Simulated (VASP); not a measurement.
System: zincblende MgO, space group F-43m (No. 216), 2 atoms in the primitive cell; cubic a = 4.612 Å. Starting point: PBE, VASP PAW PBE potentials, release 64 (Mg_GW, O_GW), no spin polarisation, no spin-orbit coupling, 6×6×6 k mesh, 450 eV cutoff, Gaussian smearing of 0.01 eV (VASP 6.6.1). Many-body step: G0W0 with cutoff of the response function 150 eV, frequency points 48, empty bands 102 and GW iterations 1.

In PBE the smallest gap over these k points is 3.46 eV, with direct gaps of 3.46 eV at Γ, 6.91 eV at X and 8.75 eV at L.

What does G0W0 give?

Over the k points that were corrected, the smallest gap goes from 3.46 eV in PBE (direct at Γ) to 5.59 eV in G0W0 (direct at Γ), a change of +2.13 eV (+61 %). Counted from the valence top, the lowest empty level moves by +2.13 eV at Γ, +2.03 eV at X and +2.39 eV at L; over the 16 points that were corrected the shifts run from +2.03 to +2.50 eV: a spread of 0.47 eV on a mean of 2.30 eV, so one scissor shift describes this level only roughly. The top filled level also moves against the valence top, by −0.20 eV at (−0.33, 0.50, 0.17). Down to 3.0 eV under the top, the filled levels drop by about 0.13 eV more for each eV of depth, so the valence band is stretched by about 13 %.

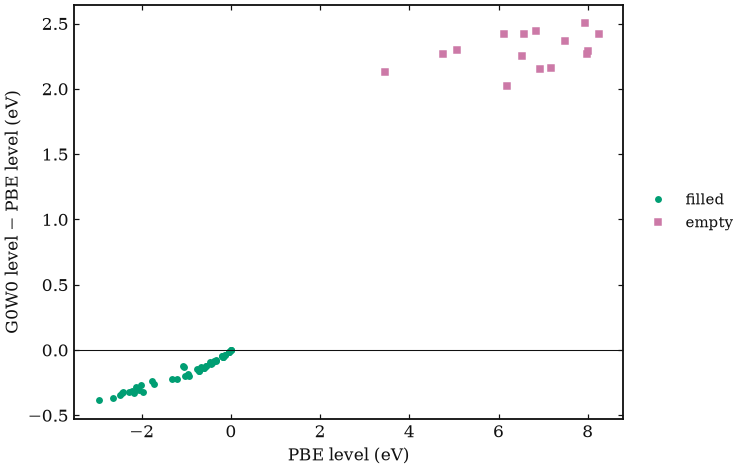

Change of each level from PBE to G0W0 against its PBE energy, both sets counted from their own valence top.

```
k point  PBE direct gap (eV)  G0W0 direct gap (eV)
      Γ                 3.46                  5.59
      X                 6.91                  9.09
      L                 8.75                 11.19
```

Bands, screening cutoff and mesh are small and nothing is extrapolated, so the quasiparticle values aren't converged. The usual form of MgO is rocksalt.

The VASP run behind this (2 atoms in its input) took 4.8 min (wall time) on one MPI rank of Intel Xeon Platinum 8175M (Skylake/Cascade Lake). Command: `mpirun -np 1 vasp_std > vasp.out`. The host was shared, so the time is rough.
